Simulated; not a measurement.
Given this structure, the end point of a relaxation with the program, DFT PBEsol, scalar-relativistic, plane waves, PAW; the starting structure was generated, so it need not be a known form of this composition, written in its standard cell:

```
CELL_PARAMETERS angstrom
5.45118 0.00000 0.00000
0.00000 5.45118 0.00000
0.00000 0.00000 5.45118
ATOMIC_POSITIONS crystal
Li 0.50000 0.50000 0.50000
Li 0.00000 0.00000 0.00000
Li 0.25000 0.00000 0.50000
Li 0.50000 0.25000 0.00000
Li 0.50000 0.75000 0.00000
Li 0.75000 0.00000 0.50000
Li 0.00000 0.50000 0.75000
Li 0.00000 0.50000 0.25000
```

Question: Predict the [110] zone-axis pattern (200 kV, kinematic, B = 0.5 Å²).

Answer: The spots form a rectangular net whose two shortest vectors correspond to d = 3.85 Å and 2.73 Å, 90.0° apart. They are 1 -1 0 (itself too weak to see) and 0 0 2. The pattern has symmetry 2mm. A glide plane extinguishes reflections such as 1 -1 -1, 1 -1 1, 2 -2 -1; a screw axis and a glide plane both extinguish reflections such as 0 0 1, 0 0 3, 0 0 5; reflections such as 1 -1 0, 2 -2 0, 1 -1 -4 are allowed by the space group alone, but for these atoms absent or too weak to see.

Strongest reflections with d > 0.80 Å, one of each family (|F|² from tabulated Gaussian fits of the electron scattering factors, times a small damping for the curvature of the Ewald sphere):

```json
{"hkl": "0 0 2", "d (Å)": "2.726", "I (strongest = 100)": "100"}
{"hkl": "1 -1 2", "d (Å)": "2.225", "I (strongest = 100)": "51"}
{"hkl": "0 0 4", "d (Å)": "1.363", "I (strongest = 100)": "42"}
{"hkl": "2 -2 2", "d (Å)": "1.574", "I (strongest = 100)": "17"}
{"hkl": "4 -4 0", "d (Å)": "0.964", "I (strongest = 100)": "13"}
{"hkl": "3 -3 2", "d (Å)": "1.162", "I (strongest = 100)": "6"}
```

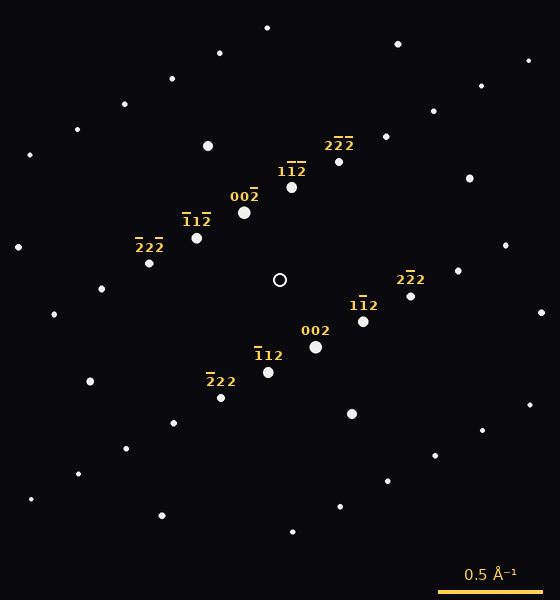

Calculated pattern, seen from the source side with [110] pointing towards the source.

Cost: the PBEsol cell relaxation behind this (8 atoms in its input) took 9.1 s (wall time) on one thread (processor not recorded). The program was a development build.
